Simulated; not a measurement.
# Band-structure calculation, with input and output: Fe$_{3}$Co (part 2 of 2)

Continued. System: Fe$_{3}$Co (Cmmm, 4 atoms in the cell). Method: DFT r2SCAN, scalar-relativistic, plane waves, PAW, spin-polarised; cutoff 500 eV, 20×20×6 k-mesh, Gaussian smearing of 0.1 eV, collinear spins. The structure was made by a generator, so it may or may not be a known phase.

Geometry of the input (Å; fractional positions):
```
1.4196  -2.0160  0.0000
1.4196  2.0160  0.0000
0.0000  0.0000  8.0583
Fe 0.5000  0.5000  0.7519
Fe 0.0000  0.0000  0.5000
Fe 0.5000  0.5000  0.2481
Co 0.0000  0.0000  0.0000
```

### Output, continued
```
--- Per-component energies (eV) ---
  E_band       = -1006.052611
  E_kinetic    = 1499.474126
  E_local      = -9199.497993  (includes V_loc(G=0)·N_el)
  E_nonlocal   = 1124.864002
  E_hartree    = 3861.344842
  E_xc         = -496.418380
  E_vxc        = -732.896540  (∫ρ·V_xc dr)
  E_paw        = -5661.018287  (= ΣΔE_a)
  E_vpaw       = -1471.643193  (= ΣTr[D̂ρ^β])
  E_aug_tail   = 0.000809  (compensation charges beyond the density's cutoff)
  E_vtau       = 50.953804  (kinetic-family band-sum trace: ∫τ·v_τ [+ j·A + Jᵃ·Aᵃ] dr)
  E_ewald      = -9717.134654
  E_core_change = -1.163631  (= ΣΔE_core)
  E_smearing   = -0.008118  (= −TS)
  E_closure    = -0.000000  (closes the sum)
  Σ components = -18589.557283   (vs F -18589.557283, Δ=0.00e0)
--- Forces (eV/Å), atoms counted from 1 ---
  atom   1  Fe     0.00000000     0.00000000     0.11231679
  atom   2  Fe     0.00000000     0.00000000     0.00000000
  atom   3  Fe     0.00000000     0.00000000    -0.11231679
  atom   4  Co     0.00000000     0.00000000     0.00000000
  max |Σ_I F_I| component: 0.00e0 eV/Å
--- Stress (GPa, compression-positive) ---
       -0.530016       0.000000       0.000000
        0.000000      -0.669700       0.000000
        0.000000       0.000000      -1.306857
  P = ⅓ Tr σ = -0.8355 GPa (-8.355 kbar)
--- Band table (eV; the first three rows and the last of 888) ---
  k-point 0 ↑: bands = ["-82.6174", "-74.1589", "-74.1563", "-73.9372", "-44.3714", "-44.3395", "-44.2984", "-38.9498", "-38.8978", "-38.7107", "-38.7025", "-38.6065", "-38.6065", "-38.5869", "-38.4823", "-38.4261", "9.1427", "11.4092", "11.4838", "12.4666", "13.7185", "14.3179", "14.4260", "14.6179", "14.8028", "14.8381", "14.8632", "14.9352", "15.3190", "15.3219", "15.9404", "15.9879", "16.0592", "16.1025", "16.1475", "16.1584", "16.2284", "16.3789", "17.4302", "18.3568", "24.7728", "33.6452", "33.7600"]
  k-point 1 ↑: bands = ["-82.6174", "-74.1589", "-74.1563", "-73.9372", "-44.3714", "-44.3395", "-44.2984", "-38.9506", "-38.8969", "-38.7108", "-38.7024", "-38.6065", "-38.6065", "-38.5870", "-38.4823", "-38.4261", "9.2127", "10.8649", "11.9495", "12.4805", "13.7249", "14.2582", "14.4914", "14.6306", "14.8343", "14.8773", "14.9233", "14.9609", "15.3219", "15.3355", "15.7169", "15.9557", "16.0881", "16.1467", "16.1594", "16.2265", "16.3460", "16.3785", "17.3820", "18.0216", "25.2371", "31.6995", "35.7403"]
  k-point 2 ↑: bands = ["-82.6174", "-74.1589", "-74.1562", "-73.9372", "-44.3714", "-44.3395", "-44.2984", "-38.9521", "-38.8951", "-38.7110", "-38.7023", "-38.6065", "-38.6065", "-38.5873", "-38.4823", "-38.4261", "9.4128", "10.3240", "12.2455", "12.5209", "13.7387", "14.1884", "14.5760", "14.6464", "14.8945", "14.9182", "14.9245", "15.1510", "15.3219", "15.4620", "15.5655", "16.0049", "16.0476", "16.1455", "16.1614", "16.2275", "16.3779", "16.6471", "17.2471", "17.2504", "26.4117", "29.7779", "36.9333"]
  k-point 443 ↓: bands = ["-79.2247", "-69.7683", "-69.7652", "-69.6192", "-41.2521", "-41.1324", "-41.0449", "-34.7587", "-34.7438", "-34.5984", "-34.5888", "-34.5752", "-34.5733", "-34.5085", "-34.4145", "-34.2989", "14.3226", "14.8995", "15.1326", "15.2560", "15.5044", "15.6041", "16.2410", "16.9503", "17.0611", "17.3990", "18.7969", "19.2509", "19.5076", "19.8995", "19.9262", "20.2085", "20.3688", "21.1779", "21.2358", "21.4530", "21.6793", "22.0219", "26.1904", "26.5732", "26.7086", "27.3187", "27.6326"]
--- Löwdin populations: 4 sites ---
  site symbol       q [e]    m [muB]
     0     Fe     15.7497     2.8215
     1     Fe     15.7482     2.7657
     2     Fe     15.7497     2.8215
     3     Co     16.7051     1.9822
  spilling = 0.016113 (of n_electrons = 65.000000)
--- Bader charges: 4 sites ---
  site symbol  charge [e]  shift [e]    m [muB]
     0     Fe      0.0634     0.0003     2.6839
     1     Fe      0.0026     0.0000     2.6054
     2     Fe      0.0634     0.0003     2.6839
     3     Co     -0.1294     0.0006     1.8576
  estimated error of the sums over rays = 3.0e-4 e
```

### File bader_charges.tsv
```
# site	symbol	x_ang	y_ang	z_ang	partial_charge_e	electrons	volume_ang3	relative_density_drop	shared_charge_e	partial_wave_shift_e	spin_moment_mub
# quadrature_error_electrons = 3.0e-4
0	Fe	1.4196	0.0000	6.0591	0.06338	25.93662	11.41	-	0.06338	0.00032	2.68392
1	Fe	0.0000	0.0000	4.0291	0.00262	25.99738	11.59	-	0.00262	0.00003	2.60536
2	Fe	1.4196	0.0000	1.9992	0.06338	25.93662	11.41	-	0.06338	0.00032	2.68392
3	Co	0.0000	0.0000	0.0000	-0.12938	27.12938	11.71	-	-0.12938	0.00061	1.85758
```

### File populations.tsv
```
# site	symbol	l	j	q_up	q_dn
# orbitals = lowdin
# n_electrons = 65.000000
# spilling = 0.016113
0	Fe	0_3S	-	0.993030	0.993492
0	Fe	0_4S	-	0.448277	0.512318
0	Fe	1_3P	-	2.998511	2.998131
0	Fe	2_3D	-	4.845806	1.960145
1	Fe	0_3S	-	0.992962	0.993287
1	Fe	0_4S	-	0.434834	0.507147
1	Fe	1_3P	-	2.998462	2.997980
1	Fe	2_3D	-	4.830664	1.992855
2	Fe	0_3S	-	0.993030	0.993492
2	Fe	0_4S	-	0.448277	0.512318
2	Fe	1_3P	-	2.998511	2.998131
2	Fe	2_3D	-	4.845806	1.960145
3	Co	0_3S	-	0.993657	0.994027
3	Co	0_4S	-	0.461993	0.527687
3	Co	1_3P	-	2.998855	2.998589
3	Co	2_3D	-	4.889100	2.841152
```

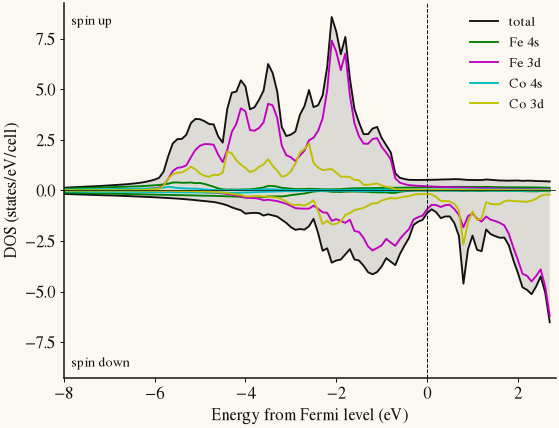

Fig. 1: Density of states (projected on Löwdin-orthogonalised atomic shells), with energies from the Fermi level. There are states at the Fermi level: a metal at this level of theory.

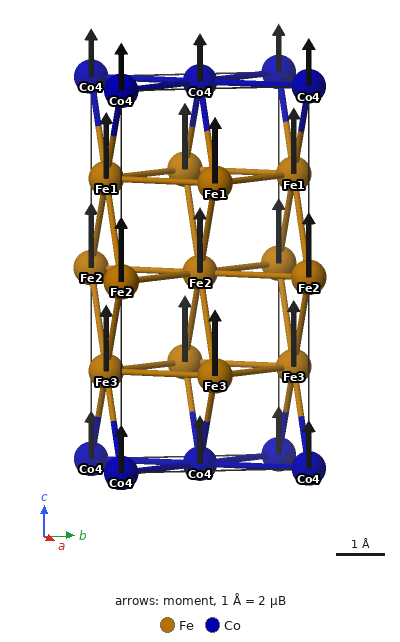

Fig. 2: Magnetic moments of the sites as black arrows (ball-and-stick view of the cell 2 times as large as that of the calculation, set on its symmetry axes, seen slightly off an axis; atoms are numbered from 1 in the order of the input); small moments hardly show. The run is collinear, so the axis drawn is arbitrary. Site moments: Fe1, Fe3 (2.81 μB); Fe2 (2.75 μB); Co4 (2.04 μB). They are counted near the atoms and needn't add up to the moment of the cell.

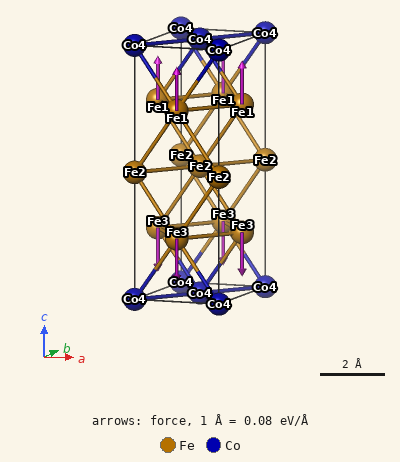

Fig. 3: Forces on the atoms as pink arrows (ball-and-stick view of the cell 2 times as large as that of the calculation, set on its symmetry axes, seen slightly off an axis; atoms are numbered from 1 in the order of the input). The largest act on Fe1, Fe3 (0.11 eV/Å). The geometry is not a stationary point of this energy.

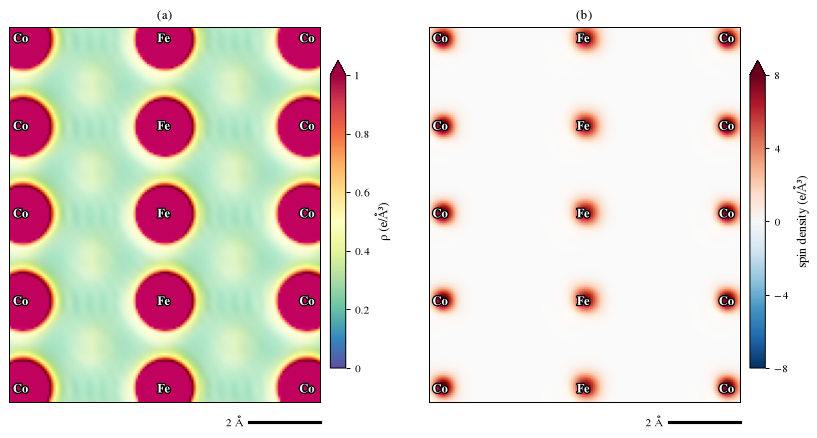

Fig. 4: (a) valence electron density; (b) spin density (up minus down) on the (110) plane of the conventional cell. The section cuts through Fe and Co sites. Fe–Fe (2.47 Å): ρ at the midpoint is about 0.35 e/Å³. Co–Co (2.47 Å): the density is about 0.34 e/Å³ at the midpoint. Away from the nuclei the density in this plane falls to 0.24 e/Å³ at its lowest. The cell of the calculation (4 atoms) carries 9.8 μB net. The plotted fields are those of the smooth pseudo-waves, so they aren't physical inside the PAW spheres.

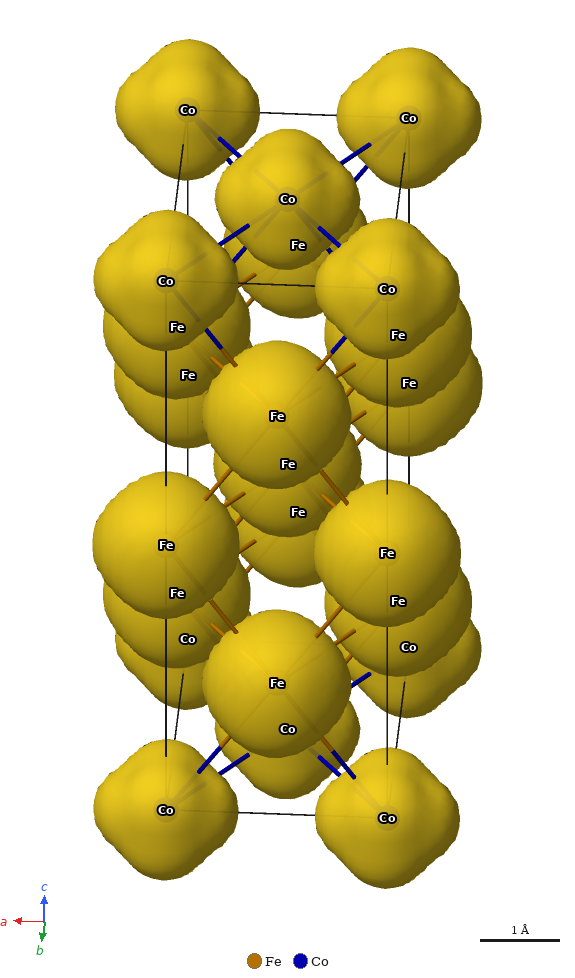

Fig. 5: Isosurface of the spin density at +0.1 e/Å³ (yellow), seen at an oblique angle. Sticks mark near contacts. The outline is the cell set on symmetry axes. The cell of the calculation (4 atoms) carries 9.8 μB net.

### Results in brief

- outcome: converged
- space group (tolerance 0.01 Å): Cmmm (65)
- electrons treated: 65
- free energy: −18589.5573 eV
- Fermi energy: 18.148 eV
- gap on the k-point mesh: none (metallic)
- net moment of the cell: 9.83 μB
- integrated absolute moment: 11.06 μB
- pressure: −0.84 GPa
- largest force (length of the vector): 0.112 eV/Å
- wall time: 90 s (CPU time 5.8 min)
- peak memory: 1.9 GiB

The electronic state found may not be the lowest one. Notes on the run: no lower state was ruled out.

Hardware: 4 threads of Intel Xeon 6975P-C (Granite Rapids). The host was shared, and the program was a development build.
